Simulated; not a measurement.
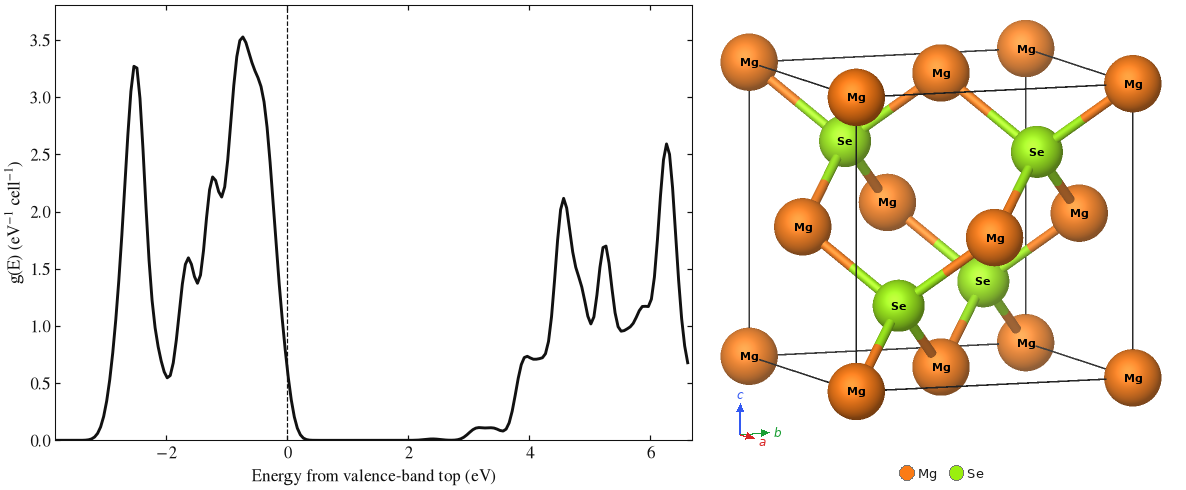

Density of states of MgSe, space group F-43m (No. 216), 2 atoms in the cell, zincblende type, hydrostatic strain +2.0%, beside the structure. DFT, PBE, plane waves, PAW, no spin polarisation, 8×8×8 k mesh, 420 eV cutoff. Energies are counted from the top of the valence band. The curve is built from the levels of the k mesh with Gaussians 0.3 eV wide, which also blur the band edges.

There is a gap; over the k points computed it is 2.40 eV (direct among those points). The upper group of valence states starts about 3.0 eV under the valence-band top, with a gap beneath it; it holds about 6 electrons a cell.

Cost: the PBE single point behind this (2 atoms in its input) needed 4.8 s of wall time on 4 threads (processor not recorded). The program was a development build.
